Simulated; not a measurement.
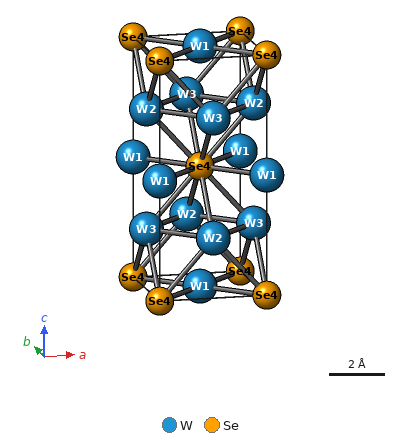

**Figure 1.** The input geometry of run 1 (ball-and-stick view of the cell 2 times as large as that of the calculation, set on its symmetry axes, seen slightly off an axis; atoms are numbered from 1 in the order of the input).

# Two runs on W3Se

System: W3Se (I4/mmm, 4 atoms in the cell).
Method of run 1: DFT PBE, scalar-relativistic, plane waves, PAW, no spin polarisation.

The structure was built on a prototype by a generator; it need not be a known phase. Text and figures count atoms from 1; the logs count them from 0 in places.

Input, run 1:
```yaml
crystal:
  lattice:
    - [-2.0276079623, 2.0276079623, 4.5292022015]
    - [2.0276079623, -2.0276079623, 4.5292022015]
    - [2.0276079623, 2.0276079623, -4.5292022015]
  atoms:
    - { symbol: W, position: [0.5, 0.5, 0.0] }
    - { symbol: W, position: [0.25, 0.75, 0.5] }
    - { symbol: W, position: [0.75, 0.25, 0.5] }
    - { symbol: Se, position: [0.0, 0.0, 0.0] }
basis:
  ecutwfc: 420
kpoints:
  mp_grid: { grid: [6, 6, 6] }
hamiltonian:
  xc: pbe
scf:
  occupations: { method: gaussian, width: 0.1 }
  lower_state_search: "off"
output:
  forces: true
  stress: true
  eigenvalues: true
```

Command:
```bash
dft run input.yaml --threads 1 --pin off --max-ram 2560MiB --backend cpu --events-out ev --progress --plain --runs-dir out
```

Hardware: 1 thread of Intel Xeon @ 2.50GHz (Skylake/Cascade Lake), 189 GiB of memory available, shared host.

Output, shortened to warnings, some set-up lines, iterations and results (run 1):
```
Basis set: ecut = 420 eV, 1419 PW (Γ), exchange–correlation on 72×72×72 points (8 copies of the dense FFT grid, shifted against one another)
Symmetry: 16 space group operations
k-points: 30 of 216
Initial density: superposition of atomic densities (neutral atoms: chi_scale 0, normalization atom), corrected by the library's trained network
[...]
SCF iter   1: F=—  HF=-36619.555822 eV  |F-HF|=—  |Δ(HF+E_count)|=         —  Δρ=5.86e-3  dr2=2.70e-2  ethr=1.77e-3  ⟨swp⟩=5.1  Hψ=3960  notcnv=0
SCF iter   2: F=—  HF=-36619.553942 eV  |F-HF|=—  |Δ(HF+E_count)|=   1.88e-3  Δρ=3.37e-3  dr2=9.05e-3  ethr=4.65e-5  ⟨swp⟩=1.0  Hψ=1300  notcnv=0
SCF iter   3: F=—  HF=-36619.553208 eV  |F-HF|=—  |Δ(HF+E_count)|=   7.34e-4  Δρ=6.22e-4  dr2=4.46e-4  ethr=1.56e-5  ⟨swp⟩=2.0  Hψ=1790  notcnv=0
SCF iter   4: F=—  HF=-36619.553006 eV  |F-HF|=—  |Δ(HF+E_count)|=   2.02e-4  Δρ=3.07e-4  dr2=5.32e-5  ethr=7.69e-7  ⟨swp⟩=2.0  Hψ=1799  notcnv=0
SCF iter   5: F=—  HF=-36619.552999 eV  |F-HF|=—  |Δ(HF+E_count)|=   6.74e-6  Δρ=6.96e-5  dr2=3.14e-6  ethr=9.18e-8  ⟨swp⟩=2.4  Hψ=1303  notcnv=0
SCF iter   6: F=—  HF=-36619.552999 eV  |F-HF|=—  |Δ(HF+E_count)|=   4.72e-7  Δρ=1.56e-5  dr2=1.34e-7  ethr=5.41e-9  ⟨swp⟩=2.1  Hψ=1733  notcnv=0
SCF iter   7: F=-36619.552999 eV  HF=-36619.552999 eV  |F-HF|=2.23e-9  |Δ(HF+E_count)|=   1.35e-8  Δρ=2.09e-6  dr2=2.71e-9  ethr=1.72e-10  ⟨swp⟩=6.7  Hψ=3919  notcnv=0
SCF 1 converged in 7 iterations: F = -36619.552999 eV  dr2 = 2.71e-9
SCF converged after 7 iterations
Free energy (F): -36619.552999 eV
Harris-Foulkes:  -36619.552999 eV  (|F-HF|=2.23e-9)
Internal energy: -36619.527351 eV  (E = F + TS)
E sigma→0 (E₀):  -36619.540175 eV
Entropy (-TS):   -0.025648 eV (-6.412 meV/atom)
Fermi energy:    17.694888 eV
--- Per-component energies (eV) ---
  E_band       = -704.458221
  E_kinetic    = 1450.056793
  E_local      = -4151.105771  (includes V_loc(G=0)·N_el)
  E_nonlocal   = -587.265974
  E_hartree    = 1773.822914
  E_xc         = -896.547970
  E_vxc        = -803.606648  (∫ρ·V_xc dr)
  E_paw        = -27600.849275  (= ΣΔE_a)
  E_vpaw       = -160.183527  (= ΣTr[D̂ρ^β])
  E_aug_tail   = -0.000765  (compensation charges beyond the density's cutoff)
  E_ewald      = -6607.637302
  E_smearing   = -0.025648  (= −TS)
  E_closure    = 0.000000  (closes the sum)
  Σ components = -36619.552999   (vs F -36619.552999, Δ=0.00e0)
--- Forces (eV/Å), atoms counted from 1 ---
  atom   1  W      0.00000000    -0.00000000    -0.00000000
  atom   2  W      0.00000000    -0.00000000     0.00000000
  atom   3  W     -0.00000000     0.00000000    -0.00000000
  atom   4  Se     0.00000000    -0.00000000     0.00000000
  max |Σ_I F_I| component: 4.34e-19 eV/Å
--- Stress (GPa, compression-positive) ---
      -23.302087      -0.000000       0.000000
       -0.000000     -23.302087      -0.000000
        0.000000      -0.000000     -20.770760
  P = ⅓ Tr σ = -22.4583 GPa (-224.583 kbar)
```

For run 2 the input was changed thus:
```diff
+  populations: true
+magnetization:
+  spin_polarized: true
```

Predict how the results change.

The energy is the same within 0.01 meV per atom. With spin allowed, the absolute moment of the cell comes to 0.00 μB. No starting moments were typed, and not all magnetic orders were tried. The SCF takes 15 iterations against 7. On the same kind of shared host run 2 took about 2.1 times as long. The two runs start from different initial densities, which also moves the count.

Output, shortened to warnings, some set-up lines, iterations and results (run 2):
```
Basis set: ecut = 420 eV, 1419 PW (Γ), exchange–correlation on 72×72×72 points (8 copies of the dense FFT grid, shifted against one another)
Symmetry: 16 space group operations
k-points: 30 of 216
Initial density: superposition of atomic densities (chi_scale 0.1, normalization cell, long waves kept (reshape's long-wave potential 0.00 eV rms))
[...]
SCF iter   1: F=—  HF=-36620.620365 eV  |F-HF|=—  |Δ(HF+E_count)|=         —  Δρ=2.68e-2 (↑2.68e-2 ↓2.68e-2)  dr2=4.23e0  dr2_m=0.00e0  M=0.000 μB ∫|m|=0.000 μB  β_m=0.30  …
SCF iter   2: F=—  HF=-36620.131621 eV  |F-HF|=—  |Δ(HF+E_count)|=   4.89e-1  Δρ=1.96e-2 (↑1.96e-2 ↓1.96e-2)  dr2=2.02e0  dr2_m=0.00e0  M=0.000 μB ∫|m|=0.000 μB  β_m=0.61  …
SCF iter   3: F=—  HF=-36614.679784 eV  |F-HF|=—  |Δ(HF+E_count)|=    5.45e0  Δρ=6.06e-2 (↑6.06e-2 ↓5.78e-2)  dr2=7.53e-1  dr2_m=2.32e0  M=6.493 μB ∫|m|=6.507 μB  …
SCF iter   4: F=—  HF=-36618.610205 eV  |F-HF|=—  |Δ(HF+E_count)|=         —  Δρ=3.64e-2 (↑3.56e-2 ↓3.64e-2)  dr2=6.89e-1  dr2_m=8.30e-1  M=2.492 μB ∫|m|=2.509 μB  β_m=0.61  …
SCF iter   5: F=—  HF=-36619.192411 eV  |F-HF|=—  |Δ(HF+E_count)|=   5.82e-1  Δρ=2.29e-2 (↑2.29e-2 ↓1.96e-2)  dr2=2.74e-1  dr2_m=2.82e-1  M=1.793 μB ∫|m|=1.825 μB  β_m=0.80  …
[... 6 lines ...]
SCF iter  12: F=—  HF=-36619.553001 eV  |F-HF|=—  |Δ(HF+E_count)|=         —  Δρ=8.05e-5 (↑8.05e-5 ↓8.05e-5)  dr2=1.59e-5  dr2_m=0.00e0  M=0.000 μB ∫|m|=0.000 μB  β_m=1.00  …
SCF iter  13: F=—  HF=-36619.553003 eV  |F-HF|=—  |Δ(HF+E_count)|=   1.79e-6  Δρ=7.40e-5 (↑7.40e-5 ↓7.40e-5)  dr2=4.59e-5  dr2_m=0.00e0  M=0.000 μB ∫|m|=0.000 μB  β_m=0.77  …
SCF iter  14: F=—  HF=-36619.552999 eV  |F-HF|=—  |Δ(HF+E_count)|=   3.42e-6  Δρ=2.75e-5 (↑2.75e-5 ↓2.75e-5)  dr2=5.58e-6  dr2_m=0.00e0  M=0.000 μB ∫|m|=0.000 μB  β_m=0.69  …
SCF iter  15: F=-36619.552999 eV  HF=-36619.552999 eV  |F-HF|=1.70e-8  |Δ(HF+E_count)|=   4.61e-7  Δρ=3.28e-6 (↑3.28e-6 ↓3.28e-6)  dr2=3.76e-8  dr2_m=0.00e0  M=0.000 μB …
SCF 1 converged in 15 iterations: F = -36619.552999 eV  dr2 = 3.76e-8
SCF converged after 15 iterations
Magnetization: 0.0000 μB (29.0000 up, 29.0000 down)
Absolute magnetization: 0.0000 μB (∫|ρ↑−ρ↓|)
Spin contamination: 0.0000 ħ² per cell (⟨S²⟩ above its minimum at these occupations)
Per-site moments (μB) at R_I (Å): [(0.0, 1.1828316552773883), (0.0, 1.182831655277388), (0.0, 1.182831655277388), (0.0, 1.1828316552773883)]
Free energy (F): -36619.552999 eV
Harris-Foulkes:  -36619.552999 eV  (|F-HF|=1.70e-8)
Internal energy: -36619.527350 eV  (E = F + TS)
E sigma→0 (E₀):  -36619.540174 eV
Entropy (-TS):   -0.025649 eV (-6.412 meV/atom)
Fermi energy:    17.694885 eV
--- Per-component energies (eV) ---
  E_band       = -704.458693
  E_kinetic    = 1450.056810
  E_local      = -4151.105192  (includes V_loc(G=0)·N_el)
  E_nonlocal   = -587.265982
  E_hartree    = 1773.822270
  E_xc         = -896.547935
  E_vxc        = -803.606607  (∫ρ·V_xc dr)
  E_paw        = -27600.849253  (= ΣΔE_a)
  E_vpaw       = -160.183867  (= ΣTr[D̂ρ^β])
  E_aug_tail   = -0.000765  (compensation charges beyond the density's cutoff)
  E_ewald      = -6607.637302
  E_smearing   = -0.025649  (= −TS)
  E_closure    = 0.000000  (closes the sum)
  Σ components = -36619.552999   (vs F -36619.552999, Δ=0.00e0)
--- Forces (eV/Å), atoms counted from 1 ---
  atom   1  W      0.00000000    -0.00000000     0.00000000
  atom   2  W      0.00000000     0.00000000     0.00000000
  atom   3  W     -0.00000000     0.00000000    -0.00000000
  atom   4  Se     0.00000000    -0.00000000    -0.00000000
  max |Σ_I F_I| component: 4.34e-19 eV/Å
--- Stress (GPa, compression-positive) ---
      -23.302337      -0.000000       0.000000
       -0.000000     -23.302337      -0.000000
        0.000000      -0.000000     -20.770597
  P = ⅓ Tr σ = -22.4584 GPa (-224.584 kbar)
--- Löwdin populations: 4 sites ---
  site symbol       q [e]    m [muB]
     0      W     13.8121     0.0000
     1      W     13.8706     0.0000
     2      W     13.8706     0.0000
     3     Se     15.9880     0.0000
  spilling = 0.007910 (of n_electrons = 58.000000)
```

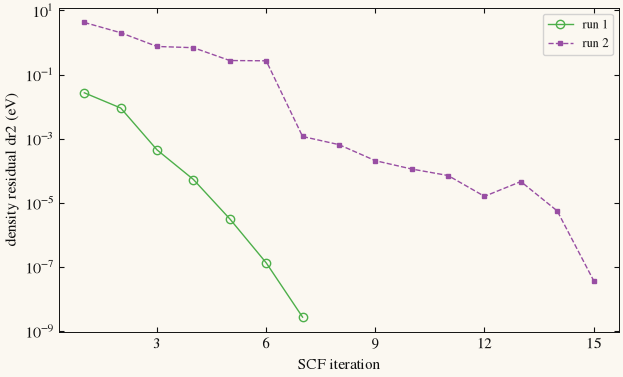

**Figure 2.** Convergence of the two runs: density residual dr2 against the SCF iteration. Run 1 takes 7 iterations in all, and run 2 takes 15.

The two runs side by side:

| quantity | run 1 | run 2 |
| --- | --- | --- |
| outcome | converged | converged |
| free energy per atom (eV) | −9154.8882 | −9154.8882 |
| energy per atom, smearing taken to zero (eV) | −9154.8850 | −9154.8850 |
| gap on the mesh (eV) | 0.00 | 0.00 |
| pressure (GPa) | −22.46 | −22.46 |
| largest force (eV/Å) | 0.000 | 0.000 |
| SCF iterations | 7 | 15 |
| irreducible k-points | 30 | 30 |
| plane waves at Γ | 1419 | 1419 |
| net moment of the cell (μB) | – | 0.00 |
| absolute moment of the cell (μB) | – | 0.00 |
| wall time (shared host) | 16 s | 33 s |

For both runs: Spin–orbit coupling is left out, which matters for W. The cell is under a tension of 22 GPa at this level, so it is not at its volume of zero pressure. For run 2: Warnings: spin is on but no starting moments are given; no lower state was ruled out.
